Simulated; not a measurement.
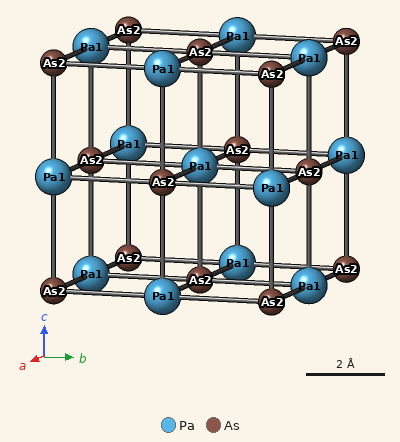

**Figure 1.** The structure (ball-and-stick view of the cell 4 times as large as that of the calculation, set on its symmetry axes, seen slightly off an axis; atoms are numbered from 1 in the order of the input). Near neighbours in the crystal (not all of them lie inside the picture): Pa has 6 As at 2.96 Å; As has 6 Pa at 2.96 Å.

# What a change does: density-of-states calculation on PaAs

System: PaAs (Fm-3m, 2 atoms in the cell).
Method of run 1: DFT PBE+U, scalar-relativistic, plane waves, PAW, Ueff = 2 eV on Pa f, spin-polarised.

The structure was built on a prototype by a generator; it need not be a known phase. Text and figures count atoms from 1; the logs count them from 0 in places.

**The input, run 1**
```yaml
crystal:
  lattice:
    - [0.0, 2.9594121183, 2.9594121183]
    - [2.9594121183, 0.0, 2.9594121183]
    - [2.9594121183, 2.9594121183, 0.0]
  atoms:
    - { symbol: Pa, position: [0.5, 0.5, 0.5], spin: 1.0 }
    - { symbol: As, position: [0.0, 0.0, 0.0] }
basis:
  ecutwfc: 420
  ecutrho_ratio: 4
kpoints:
  mp_grid: { grid: [8, 8, 8] }
hamiltonian:
  xc: pbe
  hubbard: { sites: [{ species: Pa, l: f, u_eff: 2.0 }] }
scf:
  occupations: { method: gaussian, width: 0.05 }
  lower_state_search: "off"
output:
  forces: true
  stress: true
  eigenvalues: true
  populations: true
  hubbard: { sites: [{ species: Pa, l: f }] }
  dos: { projected: true, de: 0.02 }
magnetization:
  spin_polarized: true
checkpoint:
  read: start.run
  write: ck
  compress: false
  write_wavefunctions: false
  write_every: 100000
```

Hardware: 2 threads of an x86-64 CPU, shared host.

**Output, shortened to warnings, some set-up lines, iterations and results (run 1)**
```
Warning: checkpoint.read: the saved state's DFT+U term is not this run's: site 0 `u_ev`: saved 3, current 2. As far as this difference goes, the run starts from the state. It converges under its own deck, and can end on the saved state's solution where another lies lower in energy: compare its result with that of a run that reads no state
Basis set: ecut = 420 eV, 965 PW (Γ), exchange–correlation on 60×60×60 points (8 copies of the dense FFT grid, shifted against one another)
Symmetry: 4 space group operations
k-points: 150 of 512
Initial density: read from a saved state, or passed on in memory by an earlier SCF of this step, an earlier step, the calling program or the single point that the run made first
[...]
SCF iter   1: F=—  HF=-18504.846521 eV  |F-HF|=—  |Δ(HF+E_count)|=         —  Δρ=2.65e-3 (↑2.65e-3 ↓2.59e-3)  dr2=1.99e-2  dr2_m=1.53e-4  M=1.045 μB ∫|m|=1.130 μB  β_m=0.30  …
SCF iter   2: F=—  HF=-18504.845050 eV  |F-HF|=—  |Δ(HF+E_count)|=   1.47e-3  Δρ=1.81e-3 (↑1.54e-3 ↓1.81e-3)  dr2=7.49e-3  dr2_m=1.38e-4  M=1.041 μB ∫|m|=1.126 μB  β_m=0.55  …
SCF iter   3: F=—  HF=-18504.844398 eV  |F-HF|=—  |Δ(HF+E_count)|=   6.52e-4  Δρ=5.97e-4 (↑5.97e-4 ↓3.35e-4)  dr2=4.28e-5  dr2_m=8.55e-5  M=1.035 μB ∫|m|=1.119 μB  β_m=0.77  …
SCF iter   4: F=—  HF=-18504.844615 eV  |F-HF|=—  |Δ(HF+E_count)|=   2.17e-4  Δρ=1.91e-4 (↑1.91e-4 ↓7.77e-5)  dr2=2.59e-5  dr2_m=4.89e-6  M=1.033 μB ∫|m|=1.118 μB  β_m=0.69  …
SCF iter   5: F=—  HF=-18504.844578 eV  |F-HF|=—  |Δ(HF+E_count)|=   3.68e-5  Δρ=4.31e-5 (↑4.31e-5 ↓2.46e-5)  dr2=8.59e-7  dr2_m=2.82e-7  M=1.034 μB ∫|m|=1.118 μB  β_m=0.84  …
SCF iter   6: F=—  HF=-18504.844580 eV  |F-HF|=—  |Δ(HF+E_count)|=   1.69e-6  Δρ=2.45e-5 (↑2.45e-5 ↓9.08e-6)  dr2=2.79e-7  dr2_m=1.02e-7  M=1.034 μB ∫|m|=1.119 μB  β_m=0.92  …
SCF iter   7: F=—  HF=-18504.844580 eV  |F-HF|=—  |Δ(HF+E_count)|=   6.18e-7  Δρ=1.20e-5 (↑1.20e-5 ↓4.39e-6)  dr2=4.43e-8  dr2_m=2.40e-8  M=1.035 μB ∫|m|=1.119 μB  β_m=0.96  …
SCF iter   8: F=-18504.844581 eV  HF=-18504.844581 eV  |F-HF|=1.89e-8  |Δ(HF+E_count)|=   3.60e-7  Δρ=7.68e-6 (↑7.68e-6 ↓3.07e-6)  dr2=2.41e-8  dr2_m=1.03e-8  M=1.035 μB …
SCF iter   1: F=—  HF=-18504.844581 eV  |F-HF|=—  |Δ(HF+E_count)|=         —  Δρ=7.55e-6 (↑7.55e-6 ↓3.17e-6)  dr2=2.16e-8  dr2_m=1.02e-8  M=1.035 μB ∫|m|=1.119 μB  β_m=0.30  …
SCF iter   2: F=-18504.844581 eV  HF=-18504.844581 eV  |F-HF|=1.94e-8  |Δ(HF+E_count)|=   2.48e-8  Δρ=6.40e-6 (↑6.40e-6 ↓2.59e-6)  dr2=1.39e-8  dr2_m=7.30e-9  M=1.035 μB …
SCF iter   3: F=-18504.844581 eV  HF=-18504.844581 eV  |F-HF|=5.73e-9  |Δ(HF+E_count)|=   7.56e-8  Δρ=3.69e-6 (↑3.69e-6 ↓1.04e-6)  dr2=7.35e-9  dr2_m=1.49e-9  M=1.035 μB …
SCF iter   4: F=-18504.844581 eV  HF=-18504.844581 eV  |F-HF|=7.06e-9  |Δ(HF+E_count)|=   2.13e-8  Δρ=3.39e-6 (↑3.39e-6 ↓6.17e-7)  dr2=4.18e-9  dr2_m=1.39e-9  M=1.035 μB …
SCF 2 converged in 4 iterations: F = -18504.844581 eV  dr2 = 4.18e-9
SCF converged after 12 iterations (8 of them on 19 bands)
Magnetization: 1.0349 μB (14.5175 up, 13.4825 down)
Absolute magnetization: 1.1044 μB (∫|ρ↑−ρ↓|, with the PAW one-centre terms)
Spin contamination: 0.0237 ħ² per cell (⟨S²⟩ above its minimum at these occupations)
Per-site moments (μB) at R_I (Å): [(0.8984934593492533, 1.22075749879875), (-0.026809754173796697, 1.22075749879875)]
Free energy (F): -18504.844581 eV
Harris-Foulkes:  -18504.844581 eV  (|F-HF|=7.06e-9)
Internal energy: -18504.841902 eV  (E = F + TS)
E sigma→0 (E₀):  -18504.843242 eV
Entropy (-TS):   -0.002678 eV (-1.339 meV/atom)
Fermi energy:    14.280756 eV
--- Per-component energies (eV) ---
  E_band       = -193.957659
  E_kinetic    = 348.937978
  E_local      = -2166.215287  (includes V_loc(G=0)·N_el)
  E_nonlocal   = -477.314100
  E_hartree    = 1114.429858
  E_xc         = -313.108578
  E_vxc        = -255.953274  (∫ρ·V_xc dr)
  E_hubbard    = 0.686364  (on-site DFT+U / exact-exchange correction)
  E_vhub       = -0.195326  (the Hubbard potential's part of the band-sum identity)
  E_paw        = -14297.882710  (= ΣΔE_a)
  E_vpaw       = 127.922106  (= ΣTr[D̂ρ^β])
  E_aug_tail   = 0.000011  (compensation charges beyond the density's cutoff)
  E_ewald      = -2714.375438
  E_smearing   = -0.002678  (= −TS)
  E_closure    = 0.000000  (closes the sum)
  Σ components = -18504.844581   (vs F -18504.844581, Δ=0.00e0)
--- Forces (eV/Å), atoms counted from 1 ---
  atom   1  Pa     0.00000000     0.00000000     0.00000000
  atom   2  As     0.00000000    -0.00000000     0.00000000
  max |Σ_I F_I| component: 7.10e-30 eV/Å
--- Stress (GPa, compression-positive) ---
       -0.898396      -0.123945      -0.123945
       -0.124118      -0.884467       0.112173
       -0.124118       0.112173      -0.884467
  P = ⅓ Tr σ = -0.8891 GPa (-8.891 kbar)
Occupation matrices written to [file]
--- Löwdin populations: 2 sites ---
  site symbol       q [e]    m [muB]
     0     Pa     12.9672     1.0947
     1     As     14.9913    -0.0648
  spilling = 0.001484 (of n_electrons = 28.000000)
--- Occupation matrices: 1 shell (run DFT+U table (all-electron-ortho-atomic); ε = 2.00e-2, under-converged) ---
  Pa0 f_5F: site group Oh (m-3m)
  Pa0 f_5F up     Tr n = 1.2637  λ = 0.036 0.041 0.048 0.048 0.086 0.086 0.919  [4× xyz 0.25 (T2u 0.71) T2u(0.71) | 2× z3 0.30 (T1u 0.91) T1u(0.91) | z3 0.33 (T1u 0.99) T1u(0.99)]
  Pa0 f_5F dn     Tr n = 0.3043  λ = 0.021 0.035 0.035 0.035 0.048 0.065 0.065  [7× z3 0.14 (T1u 0.43) T1u(0.43)]
  Tr n, λ and their labels are of the run-group-symmetrised matrices; stabiliser: 4 of 96 elements of G0×{1,Θ} (closed), max defect 1.2e-15 at τ = 4.3e-3
```

For run 2 the input was changed thus:
```diff
-  hubbard: { sites: [{ species: Pa, l: f, u_eff: 2.0 }] }
+  hubbard: { sites: [{ species: Pa, l: f, u_eff: 6.0 }] }
```

What does this change do to the results?

The total energies belong to different models, so their difference says nothing on which is more stable or more accurate. The pressure goes from −0.89 to 2.57 GPa.

**Output, shortened to warnings, some set-up lines, iterations and results (run 2)**
```
Warning: checkpoint.read: the saved state's DFT+U term is not this run's: site 0 `u_ev`: saved 3, current 6. As far as this difference goes, the run starts from the state. It converges under its own deck, and can end on the saved state's solution where another lies lower in energy: compare its result with that of a run that reads no state
Basis set: ecut = 420 eV, 965 PW (Γ), exchange–correlation on 60×60×60 points (8 copies of the dense FFT grid, shifted against one another)
Symmetry: 4 space group operations
k-points: 150 of 512
Initial density: read from a saved state, or passed on in memory by an earlier SCF of this step, an earlier step, the calling program or the single point that the run made first
[...]
SCF iter   1: F=—  HF=-18503.909109 eV  |F-HF|=—  |Δ(HF+E_count)|=         —  Δρ=4.74e-3 (↑4.20e-3 ↓4.74e-3)  dr2=5.69e-2  dr2_m=2.78e-4  M=1.036 μB ∫|m|=1.139 μB  β_m=0.30  …
SCF iter   2: F=—  HF=-18503.910088 eV  |F-HF|=—  |Δ(HF+E_count)|=   9.79e-4  Δρ=3.59e-3 (↑2.98e-3 ↓3.59e-3)  dr2=3.04e-2  dr2_m=2.09e-4  M=1.037 μB ∫|m|=1.140 μB  β_m=0.65  …
SCF iter   3: F=—  HF=-18503.907287 eV  |F-HF|=—  |Δ(HF+E_count)|=   2.80e-3  Δρ=4.56e-4 (↑3.35e-4 ↓4.56e-4)  dr2=2.45e-4  dr2_m=2.13e-5  M=1.039 μB ∫|m|=1.143 μB  β_m=0.73  …
SCF iter   4: F=—  HF=-18503.907339 eV  |F-HF|=—  |Δ(HF+E_count)|=   5.20e-5  Δρ=1.76e-4 (↑1.76e-4 ↓1.59e-4)  dr2=5.15e-5  dr2_m=2.66e-6  M=1.039 μB ∫|m|=1.143 μB  β_m=0.72  …
SCF iter   5: F=—  HF=-18503.907345 eV  |F-HF|=—  |Δ(HF+E_count)|=   6.34e-6  Δρ=6.17e-5 (↑6.17e-5 ↓5.70e-5)  dr2=6.40e-6  dr2_m=9.09e-8  M=1.039 μB ∫|m|=1.142 μB  β_m=0.86  …
SCF iter   6: F=—  HF=-18503.907345 eV  |F-HF|=—  |Δ(HF+E_count)|=   4.48e-7  Δρ=1.73e-5 (↑1.60e-5 ↓1.73e-5)  dr2=7.44e-7  dr2_m=9.37e-9  M=1.039 μB ∫|m|=1.142 μB  β_m=0.93  …
SCF iter   7: F=-18503.907345 eV  HF=-18503.907345 eV  |F-HF|=4.07e-9  |Δ(HF+E_count)|=   4.54e-8  Δρ=4.79e-6 (↑4.79e-6 ↓3.66e-6)  dr2=4.55e-8  dr2_m=1.29e-9  M=1.038 μB …
SCF iter   1: F=—  HF=-18503.907345 eV  |F-HF|=—  |Δ(HF+E_count)|=         —  Δρ=4.71e-6 (↑4.71e-6 ↓3.67e-6)  dr2=4.50e-8  dr2_m=1.25e-9  M=1.038 μB ∫|m|=1.142 μB  β_m=0.30  …
SCF iter   2: F=-18503.907345 eV  HF=-18503.907345 eV  |F-HF|=1.90e-9  |Δ(HF+E_count)|=   1.95e-8  Δρ=3.80e-6 (↑3.80e-6 ↓3.05e-6)  dr2=3.11e-8  dr2_m=7.37e-10  M=1.038 μB …
SCF 2 converged in 2 iterations: F = -18503.907345 eV  dr2 = 3.11e-8
SCF converged after 9 iterations (7 of them on 19 bands)
Magnetization: 1.0384 μB (14.5192 up, 13.4808 down)
Absolute magnetization: 1.1242 μB (∫|ρ↑−ρ↓|, with the PAW one-centre terms)
Spin contamination: 0.0337 ħ² per cell (⟨S²⟩ above its minimum at these occupations)
Per-site moments (μB) at R_I (Å): [(0.9347547981302949, 1.22075749879875), (-0.02663839465145336, 1.22075749879875)]
Free energy (F): -18503.907345 eV
Harris-Foulkes:  -18503.907345 eV  (|F-HF|=1.90e-9)
Internal energy: -18503.904827 eV  (E = F + TS)
E sigma→0 (E₀):  -18503.906086 eV
Entropy (-TS):   -0.002518 eV (-1.259 meV/atom)
Fermi energy:    14.683534 eV
--- Per-component energies (eV) ---
  E_band       = -196.517441
  E_kinetic    = 349.279325
  E_local      = -2160.859306  (includes V_loc(G=0)·N_el)
  E_nonlocal   = -482.024708
  E_hartree    = 1112.395936
  E_xc         = -314.404413
  E_vxc        = -257.523089  (∫ρ·V_xc dr)
  E_hubbard    = 0.934186  (on-site DFT+U / exact-exchange correction)
  E_vhub       = -1.975079  (the Hubbard potential's part of the band-sum identity)
  E_paw        = -14294.850421  (= ΣΔE_a)
  E_vpaw       = 131.788560  (= ΣTr[D̂ρ^β])
  E_aug_tail   = 0.000011  (compensation charges beyond the density's cutoff)
  E_ewald      = -2714.375438
  E_smearing   = -0.002518  (= −TS)
  E_closure    = -0.000000  (closes the sum)
  Σ components = -18503.907345   (vs F -18503.907345, Δ=0.00e0)
--- Forces (eV/Å), atoms counted from 1 ---
  atom   1  Pa     0.00000000     0.00000000     0.00000000
  atom   2  As     0.00000000     0.00000000     0.00000000
  max |Σ_I F_I| component: 6.31e-30 eV/Å
--- Stress (GPa, compression-positive) ---
        2.569122       0.041735       0.041735
        0.041699       2.574671      -0.046632
        0.041699      -0.046632       2.574671
  P = ⅓ Tr σ = 2.5728 GPa (25.728 kbar)
Occupation matrices written to [file]
--- Löwdin populations: 2 sites ---
  site symbol       q [e]    m [muB]
     0     Pa     12.9195     1.0891
     1     As     15.0344    -0.0550
  spilling = 0.001646 (of n_electrons = 28.000000)
--- Occupation matrices: 1 shell (run DFT+U table (all-electron-ortho-atomic); ε = 3.90e-3) ---
  Pa0 f_5F: site group Oh (m-3m)
  Pa0 f_5F up     Tr n = 1.1259  λ = 0.008 0.020 0.021 0.021 0.037 0.037 0.981  [xyz 0.99 (A2u 0.99) A2u(0.99) | 3× z(x2-y2) 0.33 (T2u 1.00) T2u(1.00) | 2× z3 0.33 (T1u 0.99) T1u(0.99) | z3 0.33 (T1u 0.99) T1u(0.99)]
  Pa0 f_5F dn     Tr n = 0.1553  λ = 0.008 0.017 0.017 0.017 0.028 0.034 0.034  [xyz 1.00 (A2u 1.00) A2u(1.00) | 3× z(x2-y2) 0.33 (T2u 1.00) T2u(1.00) | z3 0.33 (T1u 1.00) T1u(1.00) | 2× z3 0.33 (T1u 1.00) T1u(1.00)]
[...]
```

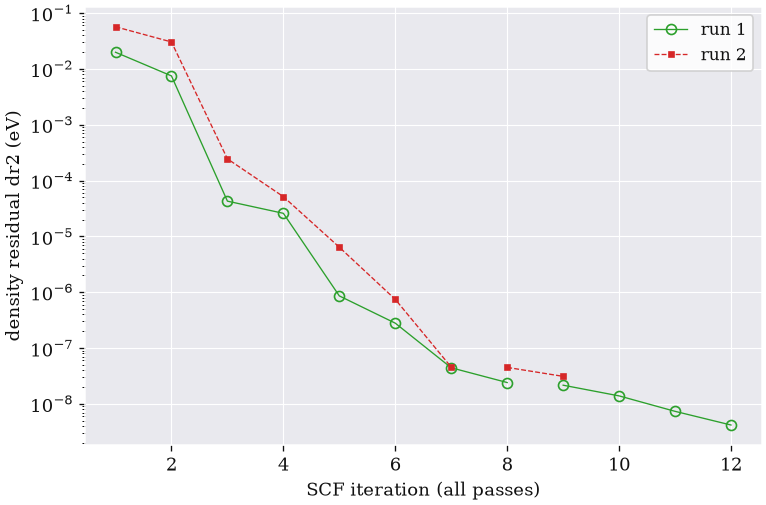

**Figure 2.** Convergence of the two runs: density residual dr2 against the SCF iteration. A break in a curve parts two SCF passes. Run 1 takes 12 iterations in all, and run 2 takes 9.

**The two runs side by side**

```tsv
quantity	run 1	run 2
outcome	converged	converged
free energy per atom (eV)	−9252.4223	−9251.9537
energy per atom, smearing taken to zero (eV)	−9252.4216	−9251.9530
gap on the mesh (eV)	0.00	0.00
net moment of the cell (μB)	1.03	1.04
absolute moment of the cell (μB)	1.10	1.12
pressure (GPa)	−0.89	2.57
largest force (eV/Å)	0.000	0.000
irreducible k-points	150	150
plane waves at Γ	965	965
wall time (shared host)	52 s	46 s
```

For both runs: Spin–orbit coupling is left out, which matters for Pa.
